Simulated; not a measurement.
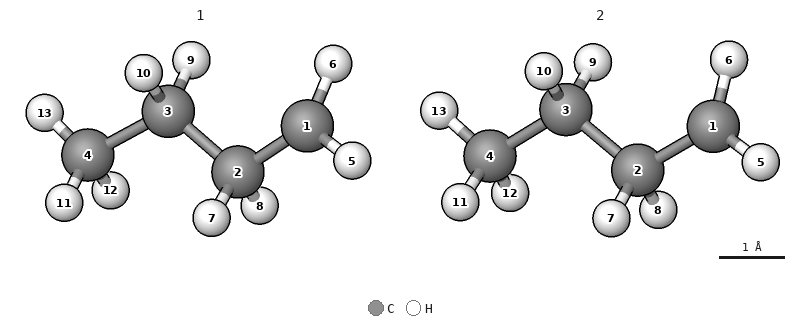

Two geometries of C4H9 (multiplicity 2) (coarse preliminary run), drawn at one scale. One is the start of a relaxation, the other its converged end. Style: ball-and-stick. Shown at a tilt.

Theory: UKS PBE-D4/def2-SVP. (force threshold 0.03 eV/Å; at most 200 steps)

Q: Which of the two is the end point?

A: Structure 2 is the relaxed one. The start comes from a force field. After 5 accepted moves (6 points after the start) the energy has fallen by 64.0 kJ/mol. The largest force component goes from 5.9 to 0.017 eV/Å. The line search rejected the trial step at point 4 of the run, counted from 0. The largest move after the best rigid fit is that of H5, 0.17 Å. By element the largest moves are H 0.17 Å, C 0.10 Å. Among the contacts that change: C4–H13 0.994 → 1.109 Å, C2–H8 1.050 → 1.123 Å, C4–H11 1.053 → 1.111 Å, C1–C2 1.438 → 1.488 Å. Among the angles between lasting bonds that change: H11–C4–H13 115.2° → 107.4°, C3–C4–H12 105.8° → 111.3°, C4–C3–H10 104.5° → 110.0°.

A run of the calculation behind this (13 atoms in its input) took 11 s on 4 threads of Arm Neoverse V1. The command was `dft run in.yaml --threads 4 --pin off --events-out ev --progress --plain --max-ram 10444MiB`. The host was shared, and the program was a development build.
